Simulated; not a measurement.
# What a change does: geometry relaxation on MoIr3

System: MoIr3 (Fm-3m, 4 atoms in the cell).
Method of run 1: DFT PBE, scalar-relativistic, plane waves, PAW, no spin polarisation.

The structure was made by a generator, so it may or may not be a known phase. Text and figures count atoms from 1; the logs count them from 0 in places.

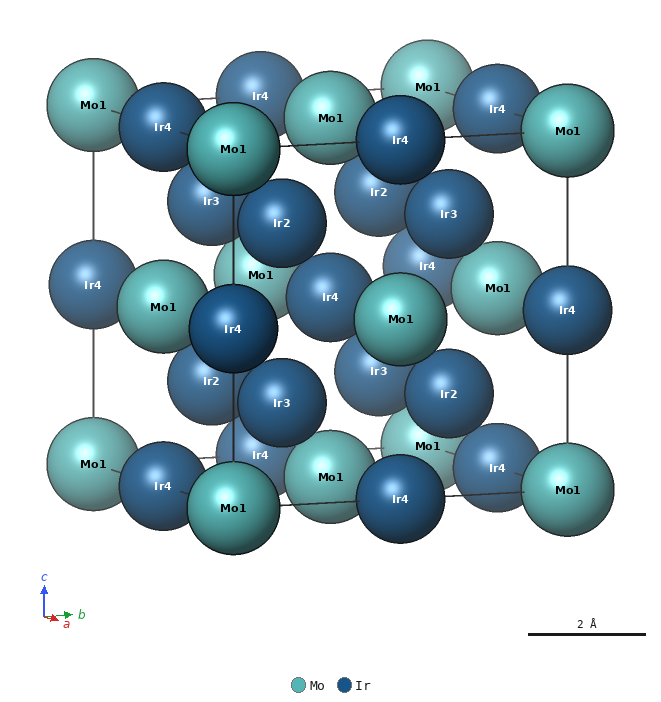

Fig. 1: The structure as given in the input (spheres-only view of the cell 4 times as large as that of the calculation, set on its symmetry axes, seen slightly off an axis; atoms are numbered from 1 in the order of the input).

## Input, run 1
```yaml
crystal:
  lattice:
    - [0.0, 3.1171328267, 3.1171328267]
    - [3.1171328267, 0.0, 3.1171328267]
    - [3.1171328267, 3.1171328267, 0.0]
  atoms:
    - { symbol: Mo, position: [0.0, 0.0, 0.0] }
    - { symbol: Ir, position: [0.25, 0.25, 0.25] }
    - { symbol: Ir, position: [0.75, 0.75, 0.75] }
    - { symbol: Ir, position: [0.5, 0.5, 0.5] }
basis:
  ecutwfc: 420
kpoints:
  mp_grid: { grid: [14, 14, 14] }
hamiltonian:
  xc: pbe
scf:
  occupations: { method: gaussian, width: 0.1 }
output:
  forces: true
  stress: true
  eigenvalues: true
  write_density: true
  write_potential: true
  elf: true
  volumetric_format: npy
relax:
  adjacent_minimum: "off"
  f_tol: 0.01
  max_steps: 80
  cell: { stress_tol: 0.05 }
```

Launched with:
```bash
dft run input.yaml --threads 1 --pin off --max-ram 2560MiB --backend cpu --events-out ev --progress --plain --runs-dir out
```

Hardware: 1 thread of Intel Xeon @ 2.50GHz (Skylake/Cascade Lake), 32 GiB of memory available, shared host.

## Output, shortened to warnings, some set-up lines, iterations and results (run 1)
```
Basis set: ecut = 420 eV, 1243 PW (Γ), exchange–correlation on 60×60×60 points (8 copies of the dense FFT grid, shifted against one another)
Symmetry: 48 space group operations
k-points: 104 of 2744
Initial density: superposition of atomic densities (neutral atoms: chi_scale 0, normalization atom), corrected by the library's trained network
[...]
SCF iter   1: F=—  HF=-40760.710788 eV  |F-HF|=—  |Δ(HF+E_count)|=         —  Δρ=1.28e-2  dr2=1.62e-1  ethr=1.77e-3  ⟨swp⟩=5.2  Hψ=13216  notcnv=0
SCF iter   2: F=—  HF=-40760.704753 eV  |F-HF|=—  |Δ(HF+E_count)|=   6.04e-3  Δρ=6.24e-3  dr2=3.92e-2  ethr=2.49e-4  ⟨swp⟩=1.0  Hψ=4888  notcnv=0
SCF iter   3: F=—  HF=-40760.702592 eV  |F-HF|=—  |Δ(HF+E_count)|=   2.16e-3  Δρ=6.68e-4  dr2=1.78e-4  ethr=6.04e-5  ⟨swp⟩=1.6  Hψ=4082  notcnv=0
SCF iter   4: F=—  HF=-40760.702619 eV  |F-HF|=—  |Δ(HF+E_count)|=   2.68e-5  Δρ=1.25e-4  dr2=1.40e-5  ethr=2.73e-7  ⟨swp⟩=2.0  Hψ=5559  notcnv=0
SCF iter   5: F=—  HF=-40760.702616 eV  |F-HF|=—  |Δ(HF+E_count)|=   3.48e-6  Δρ=2.98e-5  dr2=5.45e-7  ethr=2.16e-8  ⟨swp⟩=1.0  Hψ=3930  notcnv=0
[... 23 lines ...]
SCF iter   5: F=-40760.702700 eV  HF=-40760.702700 eV  |F-HF|=7.28e-12  |Δ(HF+E_count)|=  2.18e-11  Δρ=1.75e-8  dr2=2.02e-13  ethr=1.00e-12  ⟨swp⟩=1.0  Hψ=4056  notcnv=0
SCF iter   6: F=-40760.702700 eV  HF=-40760.702700 eV  |F-HF|=7.28e-12  |Δ(HF+E_count)|=  7.28e-12  Δρ=2.80e-9  dr2=5.21e-15  ethr=1.00e-12  ⟨swp⟩=1.0  Hψ=4056  notcnv=0
SCF iter   7: F=-40760.702700 eV  HF=-40760.702700 eV  |F-HF|=1.46e-11  |Δ(HF+E_count)|=  1.46e-11  Δρ=4.28e-10  dr2=4.27e-17  ethr=1.00e-12  ⟨swp⟩=2.0  Hψ=10345  notcnv=0
SCF 4 converged in 7 iterations: F = -40760.702700 eV  dr2 = 4.27e-17
relax step   4: F+E_penalty+E_count = -40760.70270011 eV  Δ(F+E_penalty+E_count) = -3.419e-5 eV  max|allowed force component| = 8.789e-17 eV/Å  Δτ_max = 0.0000 Å  P = -0.003 …
basis re-selected at this cell: Δ(F+E_penalty+E_count) = -3.419e-5 eV, ΔP = -0.001 GPa vs the last step (what re-selecting the basis moved, of the pressure what is left beyond the Pulay correction that the steps carried, after the strain that the cell walked since its last selection, with what the …
SCF converged after 7 iterations
Free energy (F): -40760.702700 eV
Harris-Foulkes:  -40760.702700 eV  (|F-HF|=1.46e-11)
Internal energy: -40760.675747 eV  (E = F + TS)
E sigma→0 (E₀):  -40760.689224 eV
Entropy (-TS):   -0.026953 eV (-6.738 meV/atom)
Fermi energy:    23.098122 eV
--- Per-component energies (eV) ---
  E_band       = -383.368036
  E_kinetic    = 2308.217275
  E_local      = -4252.276126  (includes V_loc(G=0)·N_el)
  E_nonlocal   = 361.744554
  E_hartree    = 1583.121511
  E_xc         = -985.929747
  E_vxc        = -1127.270772  (∫ρ·V_xc dr)
  E_paw        = -30871.811180  (= ΣΔE_a)
  E_vpaw       = -840.026212  (= ΣTr[D̂ρ^β])
  E_aug_tail   = 0.000221  (compensation charges beyond the density's cutoff)
  E_ewald      = -8903.742256
  E_smearing   = -0.026953  (= −TS)
  E_closure    = 0.000000  (closes the sum)
  Σ components = -40760.702700   (vs F -40760.702700, Δ=0.00e0)
--- Forces (eV/Å), atoms counted from 1 ---
  atom   1  Mo    -0.00000000     0.00000000     0.00000000
  atom   2  Ir    -0.00000000    -0.00000000    -0.00000000
  atom   3  Ir     0.00000000     0.00000000     0.00000000
  atom   4  Ir     0.00000000    -0.00000000     0.00000000
  max |Σ_I F_I| component: 5.55e-17 eV/Å
--- Stress (GPa, compression-positive) ---
       -0.002782       0.000000      -0.000000
        0.000000      -0.002782       0.000000
       -0.000000       0.000000      -0.002782
  P = ⅓ Tr σ = -0.0028 GPa (-0.028 kbar)
--- Relaxed structure (3 steps of the walk, 2 accepted, 1 SCFs on fresh bases) ---
  F+E_penalty+E_count = -40760.70270011 eV   max|allowed force component| = 8.789e-17 eV/Å   (the final SCF, on the basis selected at the relaxed cell)
  cell:  # Å, volume = 60.6483 Å³
    - [-1.2738430082238974e-35, 3.118383253765393, 3.118383253765393]
    - [3.118383253765393, 6.369215041119487e-36, 3.118383253765393]
    - [3.118383253765393, 3.118383253765393, 6.369215041119487e-36]
  atoms:
    - { symbol: Mo, position: [-9.268675283416487e-36, 7.132989475248777e-36, 9.278731484985259e-36] }
[...]
```

For run 2 the input was changed thus:
```diff
-  mp_grid: { grid: [14, 14, 14] }
+  mp_grid: { grid: [7, 7, 7] }
-  write_density: true
-  write_potential: true
-  elf: true
-  volumetric_format: npy
```

What does this change do to the results?

The free energy of run 2 is 1.2 meV per atom higher, which measures how much it depends on this numerical setting. The number of SCF iterations is the same. The irreducible k-points go from 104 to 20. On the same kind of shared host run 2 took about 0.16 times as long.

## Output, shortened to warnings, some set-up lines, iterations and results (run 2)
```
Basis set: ecut = 420 eV, 1243 PW (Γ), exchange–correlation on 60×60×60 points (8 copies of the dense FFT grid, shifted against one another)
Symmetry: 48 space group operations
k-points: 20 of 343
Initial density: superposition of atomic densities (neutral atoms: chi_scale 0, normalization atom), corrected by the library's trained network
[...]
SCF iter   1: F=—  HF=-40760.706747 eV  |F-HF|=—  |Δ(HF+E_count)|=         —  Δρ=1.29e-2  dr2=1.64e-1  ethr=1.77e-3  ⟨swp⟩=5.0  Hψ=2536  notcnv=0
SCF iter   2: F=—  HF=-40760.700340 eV  |F-HF|=—  |Δ(HF+E_count)|=   6.41e-3  Δρ=6.44e-3  dr2=4.08e-2  ethr=2.52e-4  ⟨swp⟩=1.0  Hψ=940  notcnv=0
SCF iter   3: F=—  HF=-40760.697851 eV  |F-HF|=—  |Δ(HF+E_count)|=   2.49e-3  Δρ=6.43e-4  dr2=1.81e-4  ethr=6.28e-5  ⟨swp⟩=1.6  Hψ=785  notcnv=0
SCF iter   4: F=—  HF=-40760.697878 eV  |F-HF|=—  |Δ(HF+E_count)|=   2.67e-5  Δρ=1.12e-4  dr2=9.33e-6  ethr=2.79e-7  ⟨swp⟩=2.0  Hψ=1043  notcnv=0
SCF iter   5: F=—  HF=-40760.697868 eV  |F-HF|=—  |Δ(HF+E_count)|=   1.00e-5  Δρ=2.70e-5  dr2=4.15e-7  ethr=1.44e-8  ⟨swp⟩=1.8  Hψ=1056  notcnv=0
[... 23 lines ...]
SCF iter   5: F=-40760.697933 eV  HF=-40760.697933 eV  |F-HF|=1.46e-11  |Δ(HF+E_count)|=    0.00e0  Δρ=5.21e-9  dr2=2.46e-14  ethr=1.00e-12  ⟨swp⟩=1.0  Hψ=780  notcnv=0
SCF iter   6: F=-40760.697933 eV  HF=-40760.697933 eV  |F-HF|=0.00e0  |Δ(HF+E_count)|=  7.28e-12  Δρ=2.42e-9  dr2=4.65e-15  ethr=1.00e-12  ⟨swp⟩=1.0  Hψ=780  notcnv=0
SCF iter   7: F=-40760.697933 eV  HF=-40760.697933 eV  |F-HF|=2.18e-11  |Δ(HF+E_count)|=  7.28e-12  Δρ=9.58e-10  dr2=4.35e-16  ethr=1.00e-12  ⟨swp⟩=1.1  Hψ=1650  notcnv=0
SCF 4 converged in 7 iterations: F = -40760.697933 eV  dr2 = 4.35e-16
relax step   4: F+E_penalty+E_count = -40760.69793290 eV  Δ(F+E_penalty+E_count) = -1.790e-5 eV  max|allowed force component| = 1.099e-16 eV/Å  Δτ_max = 0.0000 Å  P = -0.002 …
basis re-selected at this cell: Δ(F+E_penalty+E_count) = -1.790e-5 eV, ΔP = -0.000 GPa vs the last step (what re-selecting the basis moved, of the pressure what is left beyond the Pulay correction that the steps carried, after the strain that the cell walked since its last selection, with what the …
SCF converged after 7 iterations
Free energy (F): -40760.697933 eV
Harris-Foulkes:  -40760.697933 eV  (|F-HF|=2.18e-11)
Internal energy: -40760.677178 eV  (E = F + TS)
E sigma→0 (E₀):  -40760.687556 eV
Entropy (-TS):   -0.020755 eV (-5.189 meV/atom)
Fermi energy:    23.124054 eV
--- Per-component energies (eV) ---
  E_band       = -383.449809
  E_kinetic    = 2308.170312
  E_local      = -4251.885830  (includes V_loc(G=0)·N_el)
  E_nonlocal   = 361.661400
  E_hartree    = 1582.931467
  E_xc         = -985.927784
  E_vxc        = -1127.267424  (∫ρ·V_xc dr)
  E_paw        = -30871.788004  (= ΣΔE_a)
  E_vpaw       = -839.991422  (= ΣTr[D̂ρ^β])
  E_aug_tail   = 0.000221  (compensation charges beyond the density's cutoff)
  E_ewald      = -8903.838960
  E_smearing   = -0.020755  (= −TS)
  E_closure    = 0.000000  (closes the sum)
  Σ components = -40760.697933   (vs F -40760.697933, Δ=0.00e0)
--- Forces (eV/Å), atoms counted from 1 ---
  atom   1  Mo    -0.00000000     0.00000000     0.00000000
  atom   2  Ir    -0.00000000    -0.00000000    -0.00000000
  atom   3  Ir    -0.00000000     0.00000000     0.00000000
  atom   4  Ir     0.00000000    -0.00000000     0.00000000
  max |Σ_I F_I| component: 7.40e-17 eV/Å
--- Stress (GPa, compression-positive) ---
       -0.001916       0.000000      -0.000000
        0.000000      -0.001916       0.000000
       -0.000000       0.000000      -0.001916
  P = ⅓ Tr σ = -0.0019 GPa (-0.019 kbar)
--- Relaxed structure (3 steps of the walk, 2 accepted, 1 SCFs on fresh bases) ---
  F+E_penalty+E_count = -40760.69793290 eV   max|allowed force component| = 1.099e-16 eV/Å   (the final SCF, on the basis selected at the relaxed cell)
  cell:  # Å, volume = 60.6463 Å³
    - [3.901144212685686e-35, 3.1183493853090396, 3.1183493853090396]
    - [3.1183493853090396, -1.2340354142169008e-35, 3.1183493853090396]
    - [3.1183493853090396, 3.1183493853090396, 5.732293537007539e-35]
  atoms:
    - { symbol: Mo, position: [2.795624036118298e-36, 2.6146124078804242e-37, 2.2324767482671287e-36] }
[...]
```

## The two runs side by side

| quantity | run 1 | run 2 |
| --- | --- | --- |
| outcome | converged | converged |
| free energy per atom (eV) | −10190.1757 | −10190.1745 |
| energy per atom, smearing taken to zero (eV) | −10190.1723 | −10190.1719 |
| gap on the mesh (eV) | 0.00 | 0.00 |
| pressure (GPa) | 0.00 | 0.00 |
| largest force (eV/Å) | 0.000 | 0.000 |
| SCF iterations | 25 | 25 |
| irreducible k-points | 104 | 20 |
| wall time (shared host) | 62 s | 9.8 s |

For both runs: Spin–orbit coupling is left out, which matters for Ir. For run 2: These settings are looser than, or depart from, a standard set-up, so the numbers are not reference values for this system.
